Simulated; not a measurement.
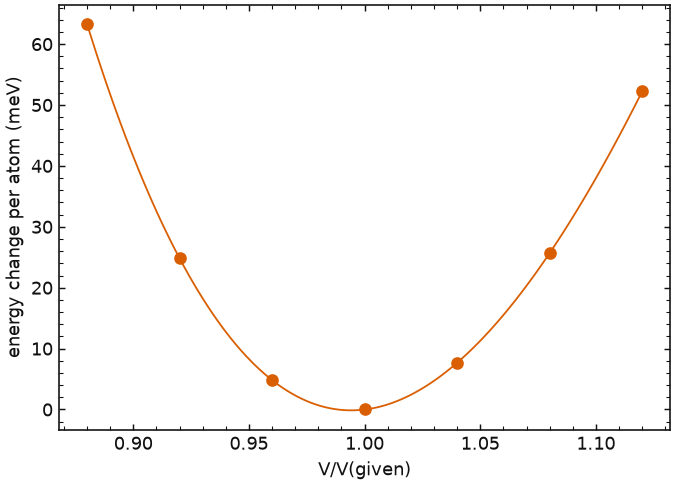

Plotted: energy change per atom against V/V(given) for Lu, space group Fm-3m (No. 225).

Cell as given: a = 3.378 Å, b = 3.378 Å, c = 3.378 Å, α = 60.00°, β = 60.00°, γ = 60.00°; 1 atom.

Computed with an electronic-structure code: plane-wave DFT, scalar-relativistic PAW made under PBE with cores redone for the functional, no dispersion; the given relaxed cell is scaled uniformly, energy at zero smearing counts from the unscaled cell, pressure at the given Fermi-Dirac smearing is positive in compression. Level: PBEsol, no spin polarisation.

- wave cutoff: 420 eV
- smearing width: 0.1 eV
- k mesh: 13×13×13

V(given) is 27.26 Å³/atom.

How stiff is the solid, and where is its volume at rest?

Answer. A third-order Birch–Murnaghan fit gives V0 = 27.10 Å³/atom, B0 = 46.8 GPa and B′ = 3.8.

Cost: 7 timed runs behind this (PBEsol equation of state) took 0.69 to 1.2 s of wall time each (median 0.86 s), on 2 threads of Intel Xeon 6975P-C (Granite Rapids). The hosts were shared, so the times are rough. The program was a development build.
